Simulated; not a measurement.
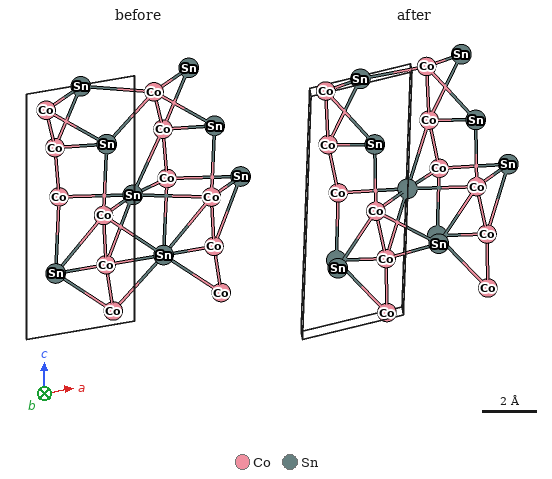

The structure of a crystal of Co₃Sn₂ (a generated structure, set up in P1) (coarse preliminary run) before (left) and after (right) a relaxation, at one scale.

A ball-and-stick model of the cell of the calculation, repeated 2 × 1 × 1 with one cell outlined, seen along the b axis.

Computed with DFT PBE, scalar-relativistic, plane waves, PAW.

The input:
```yaml
crystal:
  lattice:
    - [-1.8351946329, -0.0353120609, 3.8991103217]
    - [-3.4786455795, -2.9661368345, 0.0323215733]
    - [5.3103463821, -6.1827154443, 4.0363730543]
  atoms:
    - { symbol: Co, position: [0.8033599689, 0.8376709229, 0.0560516736], spin: -1.17 }
    - { symbol: Co, position: [0.3016117549, 0.8765737902, 0.5589450182], spin: -1.17 }
    - { symbol: Co, position: [0.7131248268, 0.1153467051, 0.4521765592], spin: -1.17 }
    - { symbol: Co, position: [0.1815268701, 0.1472155701, 0.9210529946], spin: -1.17 }
    - { symbol: Co, position: [0.7371778737, 0.5085066225, 0.2494835389], spin: -1.34 }
    - { symbol: Co, position: [0.264065291, 0.4781689288, 0.7625284883], spin: -1.34 }
    - { symbol: Sn, position: [0.2700021811, 0.0017844284, 0.2489653783] }
    - { symbol: Sn, position: [0.7427865948, 0.032022139, 0.7405716146] }
    - { symbol: Sn, position: [0.5025961355, 0.4885690493, -0.0054294105] }
    - { symbol: Sn, position: [0.9837485033, 0.5141418437, 0.5156541449] }
basis:
  ecutwfc: 420
kpoints:
  mp_grid: { grid: [6, 6, 4] }
hamiltonian:
  xc: pbe
scf:
  occupations: { method: gaussian, width: 0.2 }
  lower_state_search: "off"
output:
  forces: true
  stress: true
  eigenvalues: true
  populations: true
magnetization:
  spin_polarized: true
relax:
  adjacent_minimum: "off"
  f_tol: 0.025
  max_steps: 60
  cell: { stress_tol: 0.25 }
```

Run as
```bash
dft run input.yaml --threads 4 --pin off --max-ram 8192MiB --backend cpu --events-out ev --progress --plain --runs-dir out
```

Question: Describe what moved and what it gained.

Answer: The run was cut off at its time limit before the relaxation converged, so the last structure is only a point on the way. The energy falls by 1.425 eV per cell of the calculation in 5 geometry steps. The largest force component goes from 2.2 to 0.45 eV/Å. Pressure: −0.82 GPa at the start and −1.38 GPa at the end. Co4 moves most relative to the cell: 0.71 Å along [−1 0 3]. By element the largest moves are Co 0.71 Å, Sn 0.43 Å. Cell: a 4.310 → 4.150 Å (−3.7 %), b 4.572 → 4.914 Å (+7.5 %), c 9.095 → 9.039 Å (−0.6 %), α 90.0° → 82.8°, β 80.9° → 74.1°, γ 70.4° → 67.9°. Volume −1.3 %. Near-neighbour distances that change, for instance: Co4–Sn8 2.863 → 3.841 Å, Co4–Co5 3.373 → 2.530 Å, Co1–Co6 3.146 → 2.459 Å, Co1–Sn7 3.133 → 3.799 Å. New near contacts form: Co1–Co6 (3.15 → 2.46 Å), Co4–Co5 (3.37 → 2.53 Å). Among the angles between lasting bonds that change: Sn8–Co6–Sn10 109.7° → 90.3°, Sn7–Co5–Sn10 107.5° → 95.8°, Co2–Co6–Sn8 56.6° → 66.4°. The space group stays P1 (No. 1). The run took 9.4 min on 4 threads of Intel(R) Xeon(R) 6975P-C (Granite Rapids), with other jobs on the host, peak memory 2 GiB.
